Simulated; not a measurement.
System: Ca2SeS (ordered alloy on rocksalt lattice), space group P4/mmm, 4 atoms in the cell, relaxed with r2SCAN; a = 4.115 Å, c = 5.820 Å (tetragonal axes). Run without spin-orbit coupling: PBE, built-in PAW set, 6×6×4 k mesh, 420 eV cutoff, Fermi-Dirac smearing of 0.02 eV. Run with it: PBE, built-in PAW set, 6×6×4 k mesh, 420 eV cutoff, fixed occupations. Neither carries moments.

Without spin-orbit coupling the direct gap is 2.19 eV at Γ.

Question: What does spin-orbit coupling change near the gap?

Answer: Without it a twofold level lies 0.014 eV above a single one. The coupling mixes them into three pairs, the lower two 0.019 and 0.272 eV under the top one. The vertical gap goes from 2.19 to 2.09 eV at Γ. The smallest gap over all k points computed narrows from 2.19 eV (valence top at Γ, conduction bottom at Γ) to 2.09 eV.

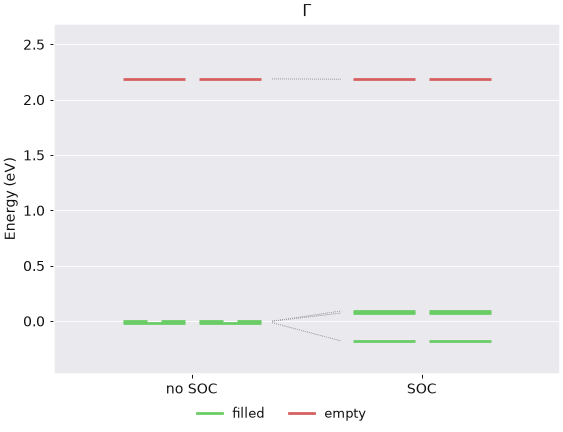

Levels at Γ, each bar one state with spin counted. Zero is the valence top without spin-orbit coupling, and the two sets are aligned on the mean of the six top valence states at Γ.

LDA, GGA and most meta-GGA functionals understate gaps. The cell was built by a generator and needn't be a form met in nature.

Run times: of two timed runs behind this (inputs of 4 atoms), the shorter took 3.5 s of wall time and the longer 16 s, on 2 threads (processor not recorded). For example: PBE band structure, 3.5 s. The program was a development build.
